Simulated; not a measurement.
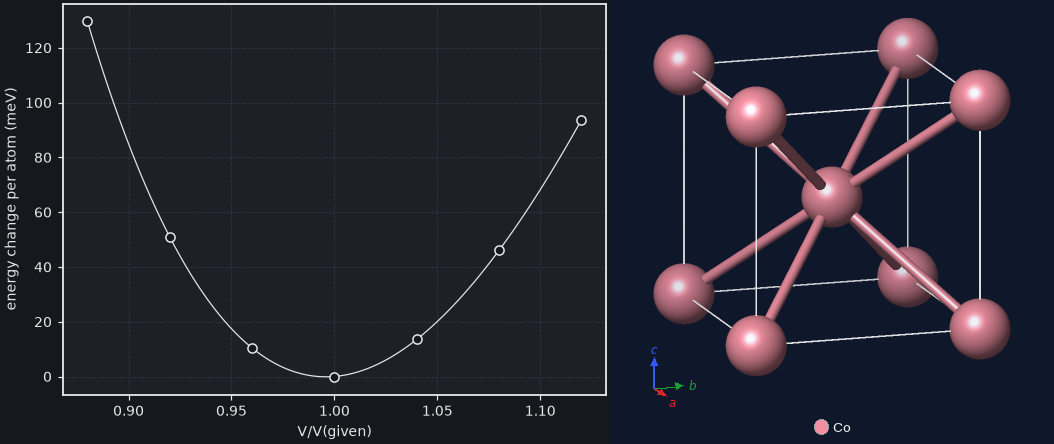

The figure shows the energy change per atom against V/V(given) for Co, space group Im-3m (No. 229). The conventional cell is drawn beside the plot.

Structure:
```yaml
crystal:
  lattice:
    - [-1.39113, 1.39113, 1.39113]
    - [1.39113, -1.39113, 1.39113]
    - [1.39113, 1.39113, -1.39113]
  atoms:
    - { symbol: Co, position: [0.00000, 0.00000, 0.00000] }
```

Computed with an electronic-structure code: plane-wave DFT, scalar-relativistic PAW made under PBE with cores redone for the functional, no dispersion; the given relaxed cell is scaled uniformly, energy at zero smearing counts from the unscaled cell, pressure at the given Fermi-Dirac smearing is positive in compression. Level: revPBE, no spin polarisation.

wave cutoff 420 eV; smearing width 0.1 eV; k mesh 18×18×18.

V(given) is 10.77 Å³/atom.

This calculation gives: equilibrium volume 10.72 Å³/atom and bulk modulus 226 GPa.

Now the level changes from revPBE without spin to revPBE with spin, each curve being scaled from that level's own relaxed cell. The second calculation uses k mesh 17×17×17 and smearing width 0.05 eV. How do these quantities change?

The equilibrium volume rises from 10.72 to 11.32 Å³/atom (+5.6 %) and the bulk modulus falls from 226 to 193 GPa (−15 %). The moments swell the lattice: the magnetovolume effect. The second run's state is ferromagnetic.

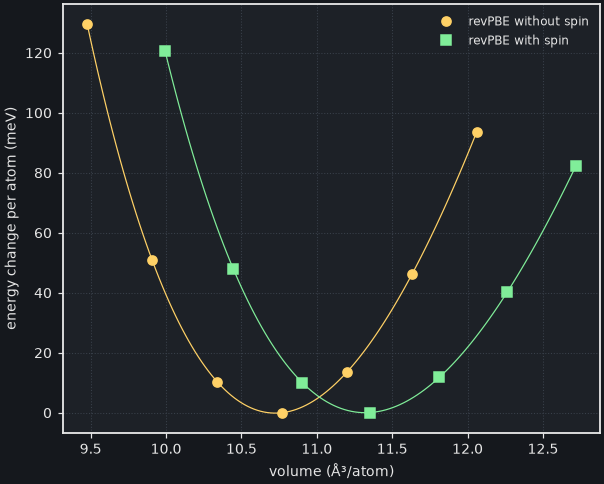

The two results together.

For revPBE without spin, limits of the calculation: held non-magnetic: a magnetic state may lie lower.

For revPBE with spin, limits of the calculation: search for a lower magnetic state is off.

V0 and the bulk modulus come from third-order Birch–Murnaghan fits.

Timing: 14 timed runs behind this (revPBE equation of state) took 0.8 to 1.9 s of wall time each (median 1.2 s), on 2 threads of Arm Neoverse V2 (where recorded). Some hosts were shared, and the program was a development build.
